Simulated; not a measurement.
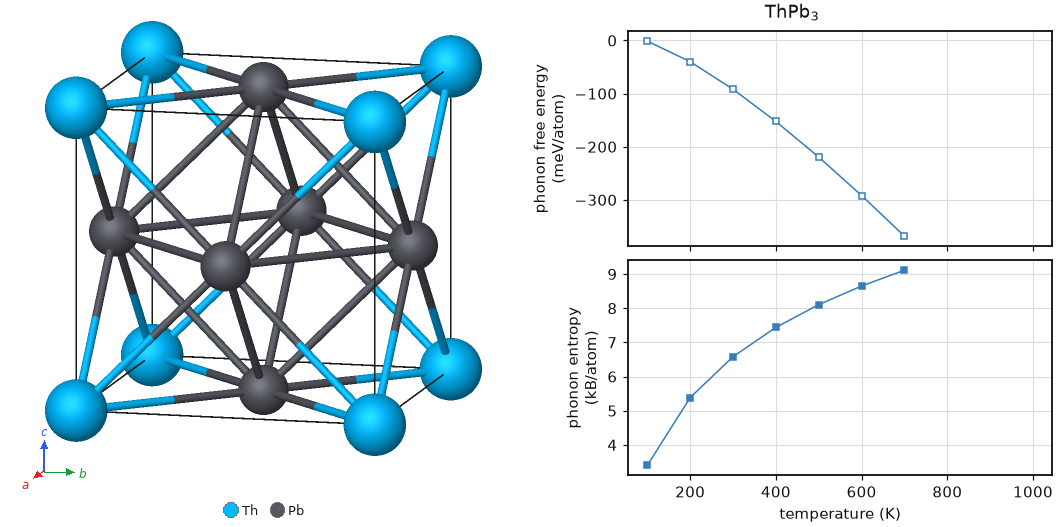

Plotted: phonon free energy and phonon entropy against temperature for ThPb₃, space group Pm-3m (No. 221) (cell built by us, not taken from a database). The conventional cell is drawn beside the plot.

Cell as given: a = 4.835 Å, b = 4.835 Å, c = 4.835 Å, α = 90.00°, β = 90.00°, γ = 90.00°; 4 atoms.

Method: plane-wave density functional theory, PAW datasets, Gaussian smearing 0.15 eV: harmonic lattice thermodynamics at fixed volume from displacements in the supercell given; kB is Boltzmann's constant. Level: PBEsol, no spin polarisation.

PAW set soft_2; wave cutoff 420 eV; k mesh of unit cell 8×8×8; supercell (2, 2, 2).

The points at temperature 800 K, 900 K and 1000 K are left out of the plot. What values does the calculation give there?

```
temperature (K)  phonon free energy (meV/atom)  phonon entropy (kB/atom)
            800                           -449                     9.511
            900                           -532                     9.864
           1000                           -619                    10.180
```

Limits of the calculation: a metal or a gap under 0.1 eV, low and unstable modes depend on mesh and smearing.

A run of the PBEsol phonon calculation behind this took 5.5 min of wall time on 4 threads of Arm Neoverse V2, with a peak memory of 6.7 GiB. Launch command: `dft run input.yaml --threads 4 --pin off --max-ram 8192MiB --backend cpu --events-out ev --progress --plain --runs-dir out`. The host was shared, and the program was a development build.
